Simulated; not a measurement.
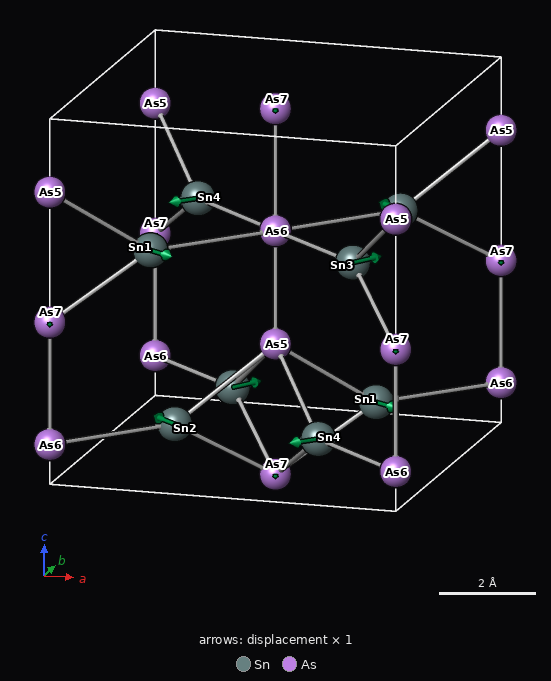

This is a relaxation of crystalline Sn4As3 (a generated structure, set up in I4) (coarse preliminary run). The starting structure is drawn; green arrows show the displacements (the part carried along by the change of the cell is left out), at their true length.

A ball-and-stick model of the conventional cell (2 times the calculation's cell), seen slightly off an axis. Lengths and directions refer to the drawn axes.

Level of theory: DFT PBE, scalar-relativistic, plane waves, PAW. (plane-wave cutoff 420 eV; k-point mesh 4 × 4 × 4; occupations gaussian; smearing width 0.1 eV; no spin polarisation; cell and atoms relaxed; force threshold 0.04 eV/Å; at most 70 steps)

> Which element moves most?

Tin: up to 0.80 Å, against 0.12 Å for arsenic.

> Describe the change and its energy.

The energy falls by 268 meV per atom in 8 accepted moves (10 points after the start). The largest force component goes from 3 to 0.024 eV/Å. The pressure goes from 5.81 to 0.05 GPa. The line search rejected the trial step at point 7 of the run, counted from 0. At 1 point the geometry stayed and the basis and grid were re-selected for the new cell (energy shift of 0.1 meV per atom at most each time). The largest moves relative to the cell, 0.80 Å, are those of Sn1, Sn2, Sn3 and Sn4. Sn4 goes along [−2 −3 0]. By element the largest moves are Sn 0.80 Å, As 0.12 Å. The volume changes by −6.0 %, with a = b 7.538 → 7.041 Å (−6.6 %), c 7.883 → 8.492 Å (+7.7 %). Some distances before and after: Sn1–Sn2 4.994 → 3.074 Å, As5–As7 2.809 → 3.122 Å, Sn1–As7 2.633 → 2.896 Å, As5–As6 2.441 → 2.685 Å. Bond angles that change, for instance: As6–Sn3–As7 148.7° → 128.0°, As5–Sn3–As6 146.0° → 128.0°, Sn1–As7–Sn2 120.0° → 114.8°. The space group (tolerance 0.01 Å) goes from I4 (No. 79) to I4/m (No. 87).

The PBE cell relaxation behind this (7 atoms in its input) needed 57 s of wall time on 4 threads of Arm Neoverse V1, with a peak memory of 0.71 GiB. The command was `dft run input.yaml --threads 4 --pin off --max-ram 8192MiB --backend cpu --events-out ev --progress --plain --runs-dir out`. The host was shared with other jobs. The program was a development build.
